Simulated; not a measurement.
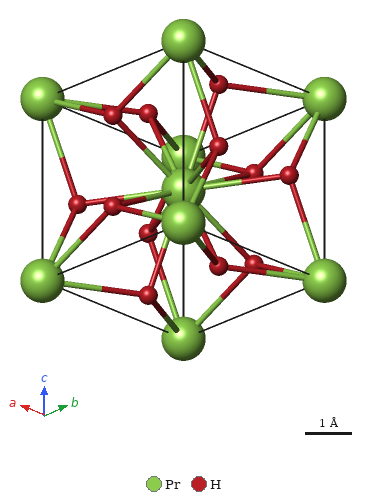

Phonons of crystalline PrH3 (a generated structure), space group Pm-3n (No. 223), at the zone centre. A ball-and-stick model of the cell of the calculation, seen from a free direction.

Theory: DFT PBE, scalar-relativistic, plane waves, PAW; 4f electrons in the core of a trivalent norm-conserving potential.

Input
```yaml
crystal:
  lattice:
    - [4.3742367088, 0.0, 0.0]
    - [0.0, 4.3742367088, 0.0]
    - [0.0, 0.0, 4.3742367088]
  atoms:
    - { symbol: Pr, position: [0.5, 0.5, 0.5] }
    - { symbol: Pr, position: [0.0, 0.0, 0.0] }
    - { symbol: H, position: [0.5, 0.25, 0.0] }
    - { symbol: H, position: [0.5, 0.75, 0.0] }
    - { symbol: H, position: [0.25, 0.0, 0.5] }
    - { symbol: H, position: [0.75, 0.0, 0.5] }
    - { symbol: H, position: [0.0, 0.5, 0.25] }
    - { symbol: H, position: [0.0, 0.5, 0.75] }
basis:
  ecutwfc: 660
kpoints:
  mp_grid: { grid: [8, 8, 8] }
hamiltonian:
  xc: pbe
  pseudopotentials:
    kind: paw
    paw: { Pr: "pseudopotentials/pbe/nc/lanthanide_3plus/Pr.nc.paw" }
scf:
  occupations: { method: gaussian, width: 0.01 }
output:
  eigenvalues: true
phonons:
  method: dfpt
  eigenvectors: true
  qmesh: [2, 2, 2]
  temperatures: { t_max: 1000, t_step: 100 }
  qpath:
    path:
      - [[0.0, 0.0, 0.0], [0.0, 0.5, 0.0], [0.5, 0.5, 0.0], [0.0, 0.0, 0.0], [0.5, 0.5, 0.5], [0.0, 0.5, 0.0]]
      - [[0.5, 0.5, 0.5], [0.5, 0.5, 0.0]]
    npoints: 8
```

Run as
```bash
dft run input.yaml --threads 1 --pin off --max-ram 2560MiB --backend cpu --events-out ev --progress --plain --runs-dir out
```

Frequencies are those without the non-analytic (LO–TO) term.

**Which optical modes does it have, at what frequencies, and is it stable there?**

The calculation's cell holds 8 atoms, so there are 21 optical modes, in 8 levels. The optical modes span 2T₂u + 2T₁u + T₁g + T₂g + A₂g + E_g. No level is unstable.

```csv
level,symmetry,frequency (cm⁻¹),activity
1,T₂u,137,silent
2,T₁u,405,infrared-active
3,T₁u,729,infrared-active
4,T₂u,819,silent
5,T₁g,886,silent
6,T₂g,910,Raman-active
7,A₂g,1080,silent
8,E_g,1093,Raman-active
```

The modes drawn as arrows (one member of each degenerate set), 6 of the levels:

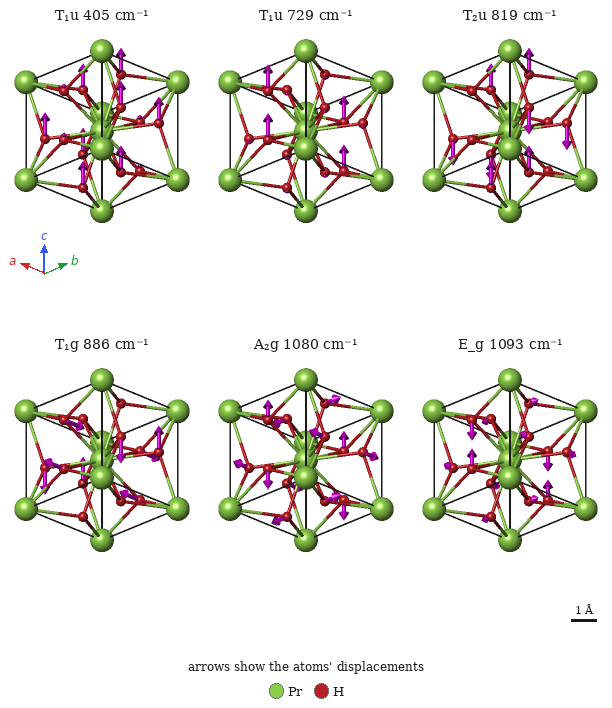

The PBE phonon run behind this took 19 min of wall time on one thread of Intel Xeon at 2.7 GHz, with a peak memory of 2.1 GiB. The host was shared, and the program was a development build.
